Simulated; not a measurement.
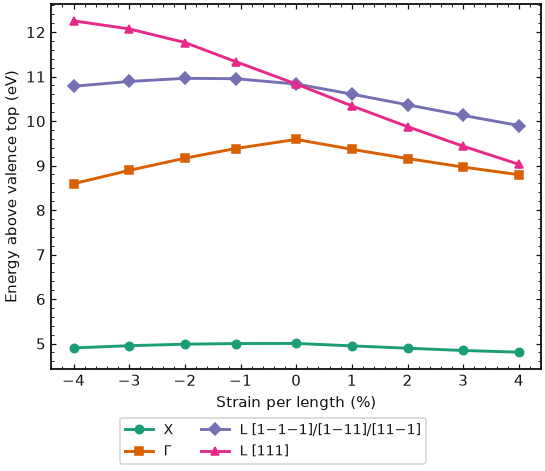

Lowest conduction level at each named k point, counted from the valence-band top at Γ.

System: zincblende BN, space group F-43m, 2 atoms in the primitive cell, relaxed with r2SCAN; unstrained, cubic a = 3.610 Å. The cell is strained biaxially in the (111) plane; the length along [111] and the atoms are relaxed again with r2SCAN. Points keep the names of the unstrained cell; those that the strain makes unlike carry their directions on the cubic axes x, y, z. r2SCAN, built-in PAW set, no spin polarisation, no spin-orbit coupling, 12×12×12 k mesh, 500 eV cutoff.

### How does the strain split the L points of the conduction band?

Unstrained, the L points are equivalent. At −4 % the lowest conduction level is 10.78 eV at L [1−1−1]/[1−11]/[11−1] and 12.25 eV at L [111] above the valence top, a splitting of 1.47 eV, or 368 meV for each 1 % of strain on average.

### Which of these conduction levels is lowest, and does that change?

The lowest is the one at X, over the whole range, so among these points the gap stays indirect.

The values:
| strain | X (eV) | Γ (eV) | L [1−1−1]/[1−11]/[11−1] (eV) | L [111] (eV) |
| --- | --- | --- | --- | --- |
| −4 % | 4.90 | 8.59 | 10.78 | 12.25 |
| −3 % | 4.95 | 8.89 | 10.89 | 12.07 |
| −2 % | 4.99 | 9.17 | 10.96 | 11.77 |
| −1.09 % | 5.00 | 9.38 | 10.95 | 11.34 |
| 0 % | 5.00 | 9.59 | 10.83 | 10.83 |
| +1 % | 4.95 | 9.37 | 10.61 | 10.34 |
| +2 % | 4.90 | 9.16 | 10.37 | 9.87 |
| +3 % | 4.84 | 8.97 | 10.13 | 9.43 |
| +4 % | 4.81 | 8.79 | 9.90 | 9.03 |

The strain splits the threefold valence top at Γ, and levels count from its highest part. The PAW data sets were made with another functional. LDA, GGA and most meta-GGA functionals understate gaps. The usual form of BN is layered hexagonal.

Timing: 9 timed runs behind this (r2SCAN single point; inputs of 2 atoms) took 1.8 to 3.3 s of wall time each (median 2 s), on 2 to 4 threads of AMD EPYC 7R13 (Zen 3) or Intel Xeon at 2.5 GHz (Skylake/Cascade Lake), where recorded. Launch command of the longest: `dft run input.yaml --threads 4 --pin off --max-ram 4608MiB --backend cpu --events-out ev --progress --plain --runs-dir out`. Some hosts were shared, so the times are rough. The program was a development build.
